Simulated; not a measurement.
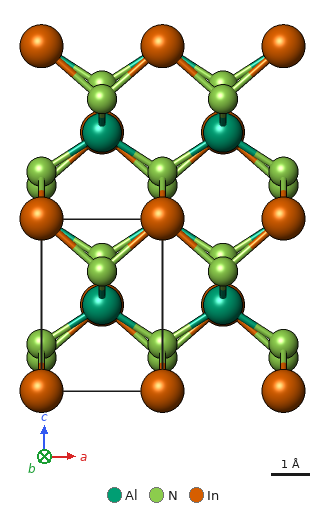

Crystalline Al$_{2}$InN$_{3}$ (a generated structure, set up in Imm2), before the relaxation. The picture is a ball-and-stick view of the conventional cell (2 times the calculation's cell), repeated 2 × 1 × 2 with one cell outlined, seen along the b axis. Lengths and directions refer to the drawn axes.

The calculation used DFT, r2SCAN, plane waves, PAW.

Input file:
```yaml
crystal:
  lattice:
    - [-1.619894069, 4.897402302, 2.3074928878]
    - [1.619894069, -4.897402302, 2.3074928878]
    - [1.619894069, 4.897402302, -2.3074928878]
  atoms:
    - { symbol: Al, position: [0.6716146608, 1.0011716695, 0.6704429913] }
    - { symbol: "N", position: [0.4578117917, 0.2745205122, 0.1832912796] }
    - { symbol: Al, position: [0.3307286782, 0.0011716695, 0.3295570087] }
    - { symbol: "N", position: [0.0912292326, 0.2745205122, 0.8167087204] }
    - { symbol: In, position: [0.002874217, 0.002874217, 0.0] }
    - { symbol: "N", position: [0.6957414197, 0.1957414197, 0.5] }
kpoints:
  mp_grid: { grid: [8, 8, 8] }
hamiltonian:
  xc: r2scan
scf:
  occupations: { method: fermi_dirac, width: 0.02 }
relax:
  f_tol: 0.005
  cell: {}
output:
  write_density: true
  write_potential: true
  elf: true
  volumetric_format: npy
```

Command:
```bash
dft run input.yaml --threads 2 --pin off --max-ram 29491MiB --backend cpu --events-out ev --progress --plain --runs-dir out
```

Predict the outcome.

Answer. No atom moves by more than 0.005 Å relative to the cell. The drawn cell changes as follows: a 3.240 → 3.212 Å (−0.9 %), b 9.795 → 9.715 Å (−0.8 %), c 4.615 → 4.579 Å (−0.8 %); the volume changes by −2.4 %. Among the contacts that change: N2–In5 2.190 → 2.170 Å, In5–N6 2.152 → 2.134 Å, Al1–N2 1.932 → 1.917 Å, Al1–N6 1.896 → 1.881 Å. The space group stays Imm2 (No. 44). The energy falls by 24.9 meV per cell of the calculation in 4 accepted moves (5 points after the start). The largest force component goes from 0.059 to 0.0013 eV/Å. Pressure: −4.36 GPa at the start and 0.00 GPa at the end. The SCF was repeated once at an unchanged geometry on a basis and grid sized afresh for the cell, which shifted the energy by 0.5 meV per cell of the calculation at most. Cost: 65 s on 2 threads of AMD EPYC 7R13 Processor (Zen 3), with other jobs on the host, peak memory 0.74 GiB.

The structure at the end:

```xyz
6
Lattice="-1.6058 4.8577 2.2896 1.6058 -4.8577 2.2896 1.6058 4.8577 -2.2896" Properties=species:S:1:pos:R:3 pbc="T T T"
Al    0.0000    6.5131    0.0056
N     0.0000    1.7795    1.2555
Al    0.0000    3.2022    0.0056
N     1.6058    3.0782   -1.0341
In    1.6058    4.8577   -2.2752
N     0.0000    4.8577    0.8978
```

The end point in the same view:

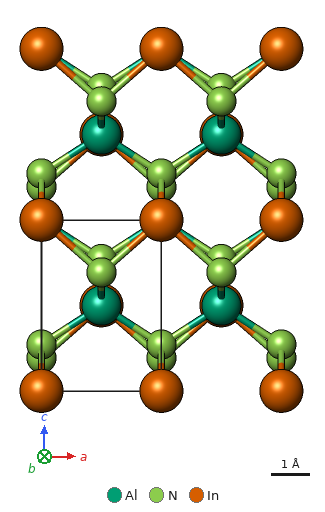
